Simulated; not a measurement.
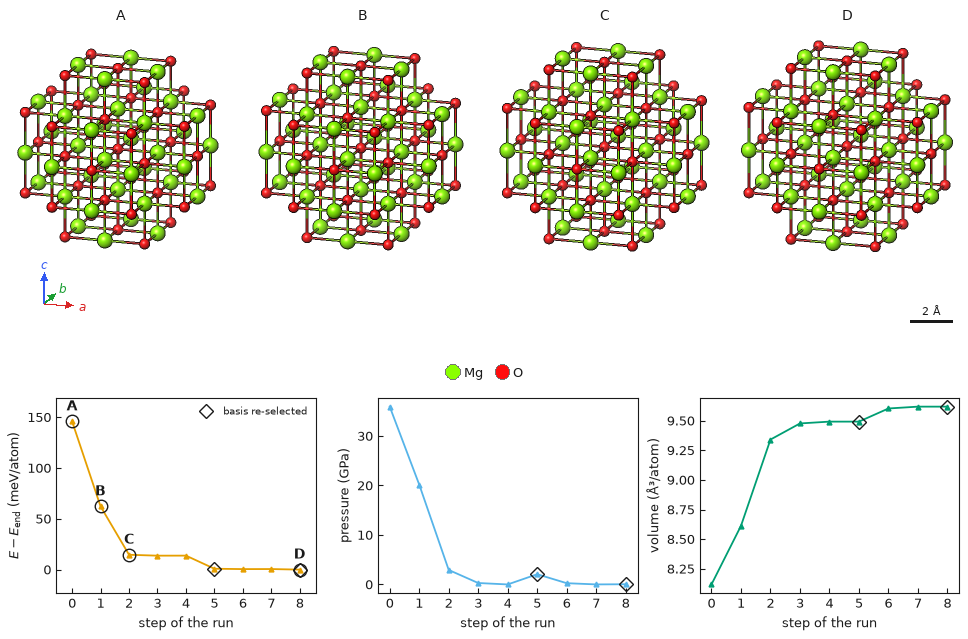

Frames of a relaxation of crystalline MgO (built on the rocksalt type), marked on the history of the run. A ball-and-stick model of the conventional cell (4 times the calculation's cell), seen slightly off an axis. Lengths and directions refer to the drawn axes.

The calculation used DFT, PBE, plane waves, PAW. Set-up: plane-wave cutoff 420 eV; k-point mesh 10 × 10 × 10; occupations fermi dirac; smearing width 0.02 eV; no spin polarisation; cell and atoms relaxed; force threshold 0.005 eV/Å.

Describe the path.

After 6 accepted moves (8 points after the start) the energy has fallen by 146 meV per atom. All forces vanish by symmetry, so only the cell relaxes. Pressure: 35.93 GPa at the start and 0.04 GPa at the end. The SCF was repeated twice at an unchanged geometry on a basis and grid sized afresh for the cell, which shifted the energy by 12.9 meV per atom at most. The atoms keep their places relative to the cell (all moves are under 0.005 Å). The volume changes by +18.5 %, with a = b = c 4.020 → 4.253 Å (+5.8 %). Some distances before and after: Mg–O 2.010 → 2.127 Å. The space group stays Fm-3m (No. 225). Energy changes below include the shifts from bases selected anew. From step 0 to 1: volume +6.1 %, energy −83.6 meV per atom. From step 1 to 2: volume +8.5 %, energy −47.6 meV per atom. From step 2 to 8: volume +3.0 %, energy −14.6 meV per atom.

| step | E − E(0), meV/atom | pressure, GPa | volume, Å³/atom | note |
| --- | --- | --- | --- | --- |
| 0 | 0.00 | 35.93 | 8.118 |  |
| 1 | -83.61 | 20.18 | 8.612 |  |
| 2 | -131.21 | 2.93 | 9.341 |  |
| 3 | -132.09 | 0.29 | 9.477 |  |
| 4 | -132.05 | 0.00 | 9.492 |  |
| 5 | -144.96 | 2.07 | 9.492 | same geometry, new basis |
| 6 | -145.31 | 0.26 | 9.603 |  |
| 7 | -145.26 | 0.01 | 9.619 |  |
| 8 | -145.83 | 0.04 | 9.619 | same geometry, new basis |

Time and hardware: the PBE relaxation behind this (2 atoms in its input) took 2 s of wall time on 4 threads of Arm Neoverse V2, with a peak memory of 0.27 GiB. Launch command: `dft run input.yaml --threads 4 --pin off --max-ram 7372MiB --backend cpu --events-out ev --progress --plain --runs-dir out`. The host was shared, and the program was a development build.
